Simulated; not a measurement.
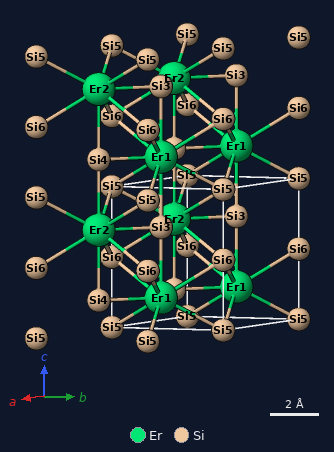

Crystalline ErSi2 (a generated structure, set up in P6_3/mmc), before the relaxation. Style: ball-and-stick. Shown: the cell of the calculation, repeated 2 × 1 × 2 with one cell outlined, from a free direction.

Method: DFT PBE, scalar-relativistic, plane waves, PAW; 4f electrons in the core of a trivalent norm-conserving potential.

Input
```yaml
crystal:
  lattice:
    - [4.77260592, 0.0, 0.0]
    - [-2.38630296, 4.13319797, 0.0]
    - [0.0, 0.0, 5.96419591]
  atoms:
    - { symbol: Er, position: [0.33333333, 0.66666667, 0.25] }
    - { symbol: Er, position: [0.66666667, 0.33333333, 0.75] }
    - { symbol: Si, position: [0.33333333, 0.66666667, 0.75] }
    - { symbol: Si, position: [0.66666667, 0.33333333, 0.25] }
    - { symbol: Si, position: [0.0, 0.0, 0.0] }
    - { symbol: Si, position: [0.0, 0.0, 0.5] }
basis:
  ecutwfc: 770
kpoints:
  mp_grid: { grid: [12, 12, 6] }
hamiltonian:
  xc: pbe
  pseudopotentials:
    kind: paw
    paw: { Er: "pseudopotentials/pbe/nc/lanthanide_3plus/Er.nc.paw" }
scf:
  occupations: { method: gaussian, width: 0.1 }
output:
  forces: true
  stress: true
  eigenvalues: true
relax:
  adjacent_minimum: "off"
  f_tol: 0.01
  max_steps: 80
  cell: { stress_tol: 0.05 }
```

Launched with:
```bash
dft run input.yaml --threads 1 --pin off --max-ram 2560MiB --backend cpu --events-out ev --progress --plain --runs-dir out
```

What does the optimiser find from here?

After 5 accepted moves (7 points after the start) the energy has fallen by 0.228 eV per cell of the calculation. All forces vanish by symmetry, so only the cell relaxes. Pressure: 0.11 GPa at the start and 0.00 GPa at the end. The SCF was repeated twice at an unchanged geometry on a basis and grid sized afresh for the cell, which shifted the energy by 0.2 meV per cell of the calculation at most. No atom moves by more than 0.005 Å relative to the cell. Cell: a = b 4.773 → 4.907 Å (+2.8 %), c 5.964 → 5.604 Å (−6.0 %). Volume −0.7 %. Among the contacts that change: Er1–Si3 2.982 → 2.802 Å, Er1–Si4 2.755 → 2.833 Å, Er1–Si5 3.133 → 3.160 Å. Bond angles that change, for instance: Er1–Si6–Er1 99.2° → 101.8°, Er1–Si6–Er2 80.8° → 78.2°. The space group stays P6_3/mmc (No. 194). The run took 8.8 min on 1 thread of Intel(R) Xeon(R) Processor @ 2.50GHz (Skylake/Cascade Lake), on a shared host, peak memory 0.74 GiB.

Final geometry:

```
CELL_PARAMETERS angstrom
4.90672 0.00000 0.00000
-2.45336 4.24934 0.00000
0.00000 0.00000 5.60375
ATOMIC_POSITIONS crystal
Er 0.33333 0.66667 0.25000
Er 0.66667 0.33333 0.75000
Si 0.33333 0.66667 0.75000
Si 0.66667 0.33333 0.25000
Si 0.00000 0.00000 0.00000
Si 0.00000 0.00000 0.50000
```

After the run, drawn alike:

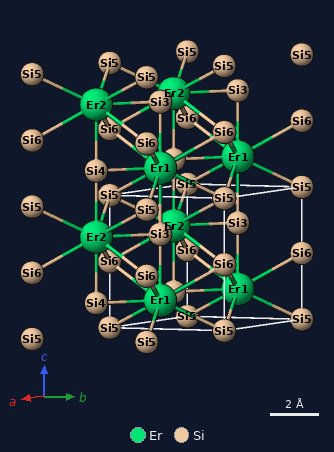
